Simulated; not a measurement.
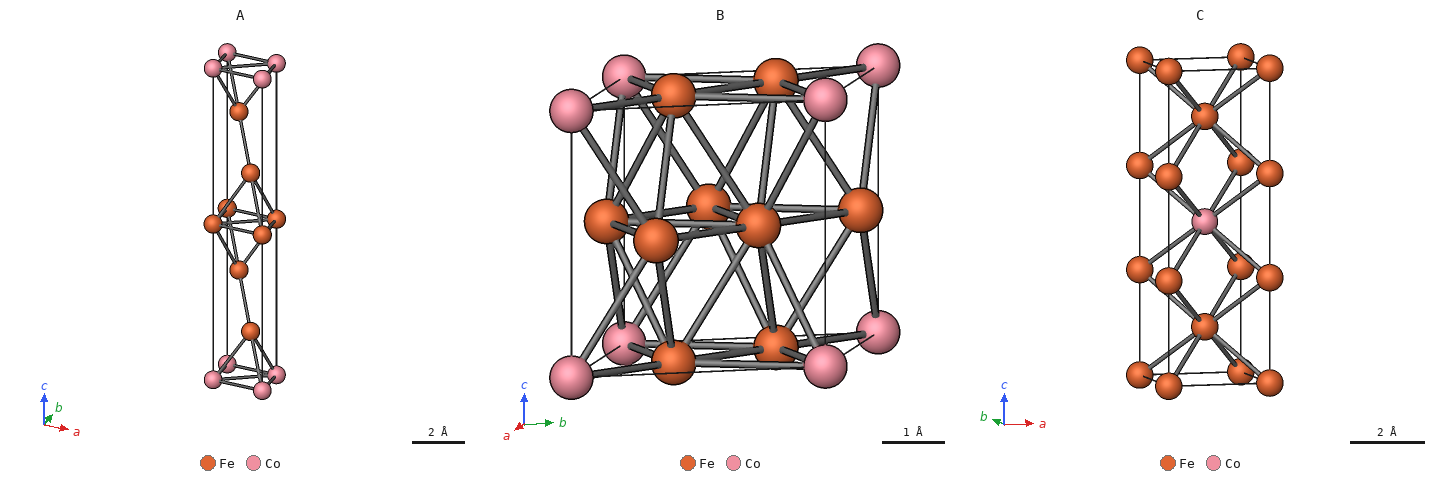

Three structures of Fe$_{5}$Co, each relaxed to rest (conventional cells in solid outline, small ones repeated, each panel with its own scale). Method: DFT PBE, scalar-relativistic, plane waves, PAW, with collinear spins.

### Name the structure in each panel.

A: 6 atoms a cell on a primitive hexagonal lattice, P-3m1; B: 6 atoms a cell on a primitive hexagonal lattice, P-62m; C: 6 atoms a cell on a primitive tetragonal lattice, P4/mmm.

### Which of these is lowest in energy, and how far above it do the others lie?

C, then A (+147 meV/atom) and B (+185 meV/atom), energies at zero smearing.

### Collect the results in a table.

| panel | structure | E − E(lowest) (meV/atom) | volume (Å³/atom) | gap (eV) |
| --- | --- | --- | --- | --- |
| C | P4/mmm | 0 | 11.5 | metal |
| A | P-3m1 | 147 | 11.8 | metal |
| B | P-62m | 185 | 11.8 | metal |

Some of these may be structure types tried for this composition rather than known phases, and the most stable form need not be among them. Gaps are taken on the k-mesh, the band path or extra points of each run.

Wall-clock times with 6 atoms in the input: PBE single point, 5.7 min on 4 threads; PBE cell relaxation (2 runs), 8 to 8.6 min each on 1 to 4 threads. They ran on various AMD EPYC and Intel Xeon processors. The times give a sense of scale, and aren't a controlled comparison. The hosts were shared, and the program was a development build.
